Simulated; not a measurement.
System: PbF2.

Input

```
crystal:
  lattice:
    - [2.0847423722, 1.2036265698, 3.4074281284]
    - [-2.0847423722, 1.2036265698, 3.4074281284]
    - [0.0, -2.4072531396, 3.4074281284]
  atoms:
    - { symbol: Pb, position: [0.0, 0.0, 0.0] }
    - { symbol: F, position: [0.7500566785, 0.7500566785, 0.7500566785] }
    - { symbol: F, position: [0.2499433215, 0.2499433215, 0.2499433215] }
kpoints:
  mp_grid: { grid: [8, 8, 8] }
hamiltonian:
  xc: r2scan
  dispersion: rvv10
scf:
  occupations: { method: fermi_dirac, width: 0.03 }
relax:
  f_tol: 0.01
  cell: {}
  max_steps: 120
output:
  write_density: true
  write_potential: true
  elf: true
  volumetric_format: npy
```

Run with:

```sh
dft run input.yaml --threads 2 --pin off --max-ram 2211MiB --backend cpu --events-out ev --progress --plain --runs-dir out
```

Below, planes, directions and counts refer to the conventional cell (a = 5.89 Å, b = 5.89 Å, c = 5.89 Å, α = 89.99°, β = 89.99°, γ = 89.99°).

The fields are those of the run's last geometry, not of the input's.

Space group Fm-3m (the run itself found R-3m); a cell that goes back to a database of computed crystals (as listed there, or changed since), not necessarily the ambient phase; started from the PbI2-166 prototype, which need not be the ambient phase.

The calculation used DFT, r2SCAN+rVV10, plane waves, PAW.

### What can the converged valence pseudo-density and electron localisation function tell about the bonding?

Pb–F (2.55 Å): the density is about 0.25 e/Å³ at the midpoint; the ELF is about 0.10 at the midpoint: no localised pair shows between them.

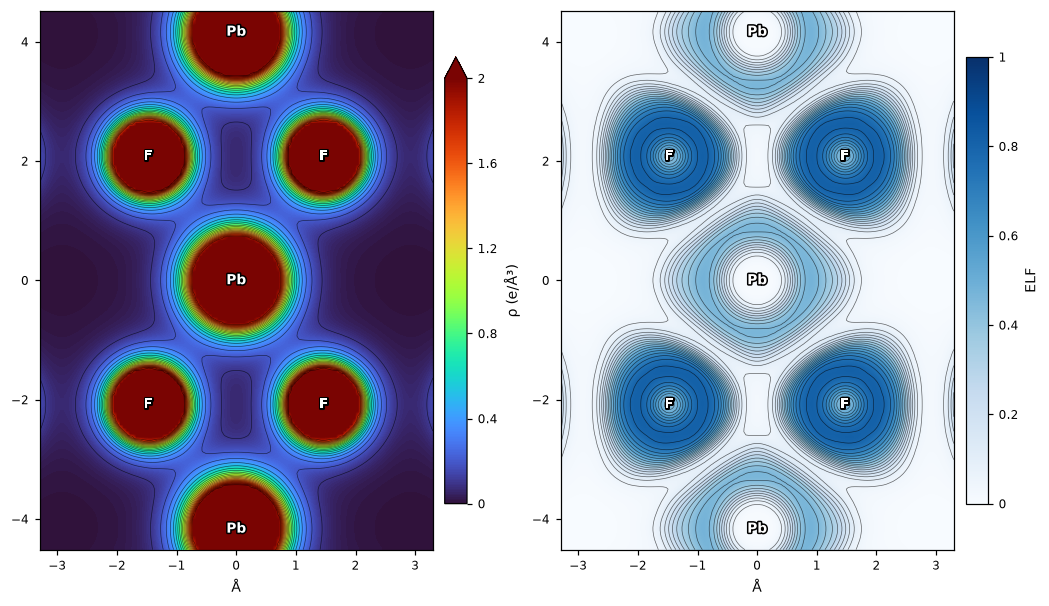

Computed valence pseudo-density and electron localisation function on the (110) plane of the conventional cell, in this order. 

Core electrons are frozen (PAW), and the valence fields are smoothed inside the atomic spheres.

Run time: the r2SCAN+rVV10 relaxation behind this (3 atoms in its input) took 13 s on 2 threads of Intel Xeon 6975P-C (Granite Rapids), with a peak memory of 0.68 GiB. The host was shared with other jobs. The program was a development build.
